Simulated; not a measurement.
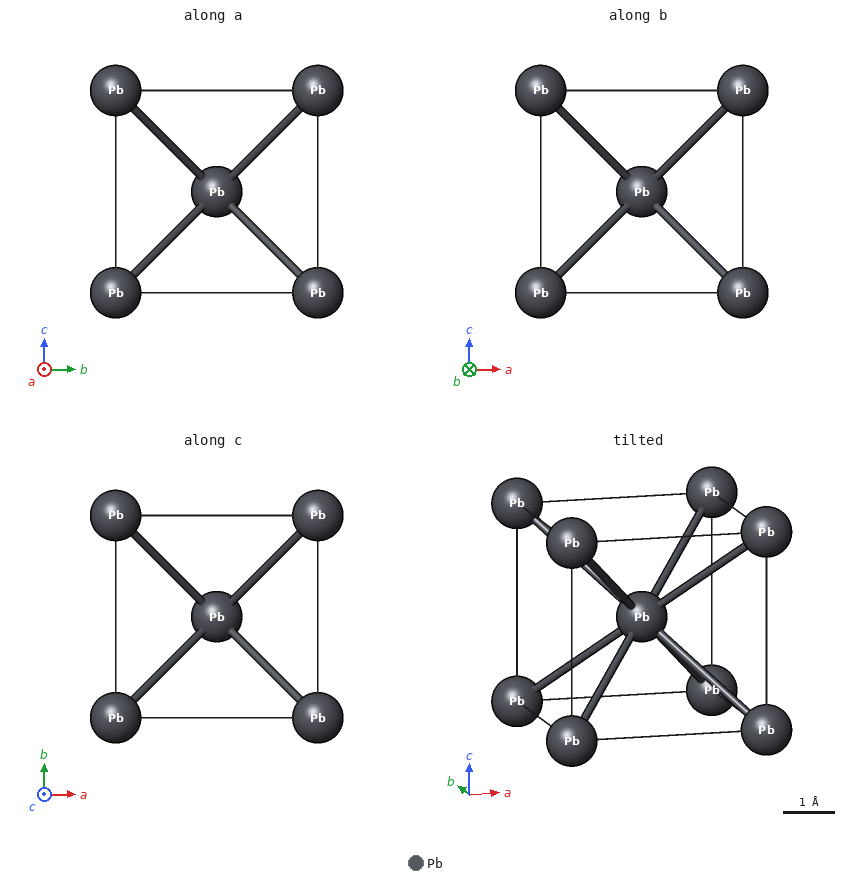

Ball-and-stick representation of a periodic structure, projected along the a axis, along the b axis, along the c axis and slightly off an axis. The edges of the conventional unit cell are marked.

Lattice parameters: a = 3.986 Å, b = 3.986 Å, c = 3.986 Å, α = 90.00°, β = 90.00°, γ = 90.00°.

Transcribe the picture into a table of Wyckoff sites.

Space group Im-3m (No. 229).
| atom | site | x | y | z |
| --- | --- | --- | --- | --- |
| Pb | 2a | 0.0000 | 0.0000 | 0.0000 |

Source of the structure: a structure type filled with this element by a generator (whether the element takes this form wasn't checked). The cell was then set to another volume. The program was used for an electronic-structure calculation on it.

Run time: the r2SCAN single point behind this needed 3.4 s (wall time) on 2 threads (processor not recorded). The program was a development build.
